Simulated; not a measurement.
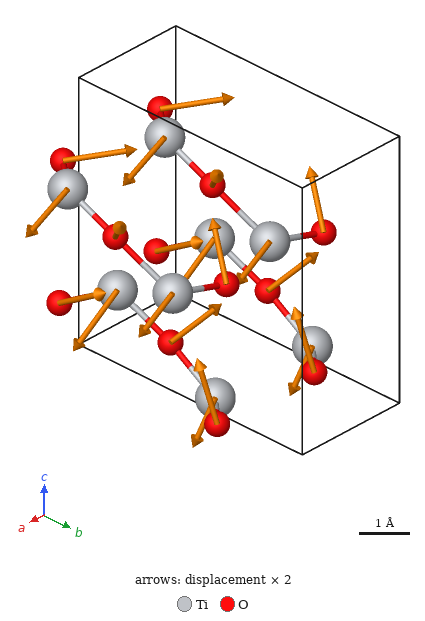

A relaxation of crystalline Ti2O3 (a generated structure, set up in P1). The starting structure is drawn; orange arrows show the displacements (the part carried along by the change of the cell is left out), magnified 2 times.

A ball-and-stick model of the cell of the calculation, reduced to other axes, repeated 2 × 1 × 1 with one cell outlined, seen from a free direction. Lengths and directions refer to the drawn axes.

The start is a distorted structure.

Level of theory: DFT, PAW plane waves, r2SCAN. Set-up: plane-wave cutoff 500 eV; k-point mesh 4 × 4 × 4; occupations fermi dirac; smearing width 0.0289 eV; mesh shifted by (0.5, 0, 0.5); collinear spin; cell and atoms relaxed; force threshold 0.03 eV/Å; at most 40 steps.

Q: What happened in the run?

A: A Ti atom moves most relative to the cell: 0.81 Å roughly along [−1 −2 −3]. By element the largest moves are Ti 0.81 Å, O 0.77 Å. Cell: a 5.306 → 5.095 Å (−4.0 %), b 5.310 → 5.098 Å (−4.0 %), c 5.569 → 5.447 Å (−2.2 %), α 118.4° → 117.9°, γ 119.9° → 120.0°. Volume −9.3 %. Among the contacts that change: O–Ti 3.259 → 2.014 Å, O–Ti 3.200 → 2.015 Å, O–Ti 3.178 → 2.015 Å, O–Ti 3.096 → 2.013 Å. New near contacts form: O–Ti (2.96 → 2.06 Å), O–Ti (2.99 → 2.06 Å), O–Ti (3.03 → 2.06 Å), O–Ti (3.04 → 2.06 Å). Bond angles that change, for instance: Ti–O–Ti 170.0° → 93.1°, Ti–O–Ti 162.0° → 93.1°, Ti–O–Ti 159.3° → 93.1°. The space group (tolerance 0.01 Å) goes from P1 (No. 1) to R-3c (No. 167). After 19 accepted moves (21 points after the start) the energy has fallen by 2420 meV per atom. The largest force component goes from 12 to 0.001 eV/Å. Pressure: 122.30 GPa at the start and 0.02 GPa at the end. The SCF was repeated twice at an unchanged geometry on a basis and grid sized afresh for the cell, which shifted the energy by 0.8 meV per atom at most. The program noted that the starting moments weren't kept. Cost: 25 min on 2 threads of AMD EPYC 9R45 96-Core Processor (Zen 5), with other jobs on the host, peak memory 1 GiB.
